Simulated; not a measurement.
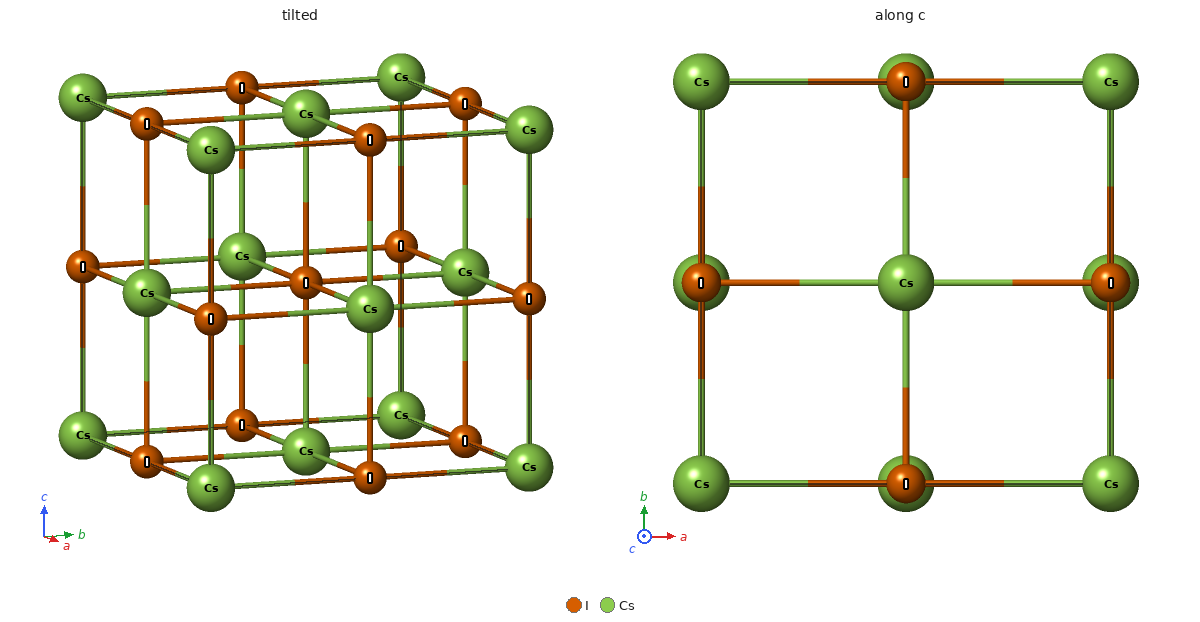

The crystal in a ball-and-stick representation, seen slightly off an axis and along the c axis. The lines enclose the drawn cell (a repeat of the simulation cell); boundary atoms appear with their images.

CsI, a = 7.926 Å, b = 7.786 Å, c = 7.786 Å, α = 90.00°, β = 90.00°, γ = 90.00°. Strictly the space group is I4/mmm (No. 139, within 0.01 Å). It is a distorted form of a face-centred cubic structure, space group Fm-3m (No. 225) within 0.25 Å: rock salt (NaCl type). The starting point was a structure type filled with these elements by a generator (whether the compound takes this form wasn't checked). The cell was then strained or its atoms displaced on purpose. The program was used for an electronic-structure calculation on it.

This one geometry was computed with an electronic-structure code (DFT, plane waves, PAW) at three levels of theory: r2SCAN, HSE06 and PBE. It was relaxed with r2SCAN and then strained.

**How does the band gap change with the level of theory?**

PBE: a gap of 3.88 eV, direct; r2SCAN: a gap of 4.43 eV, direct; HSE06: a gap of 4.84 eV, direct.

**Collect the results in a table.**

| level | cutoff (eV) | k-mesh of the run's cell | gap (eV) | pressure (GPa) |
| --- | --- | --- | --- | --- |
| r2SCAN | 500 | 6×6×6 | 4.43 | -0.1 |
| HSE06 | 420 | 4×4×4 | 4.84 | 0.0 |
| PBE | 420 | 6×6×6 | 3.88 | 0.1 |

Gaps are taken on the k-mesh, the band path or extra points of each run.

Wall times with 2 atoms in the input: PBE single point, 1.2 s; r2SCAN single point, 2.8 s; HSE06 single point, 27 s. They ran on 4 threads (processor not recorded). Each time covers all that its run computed. The program was a development build.
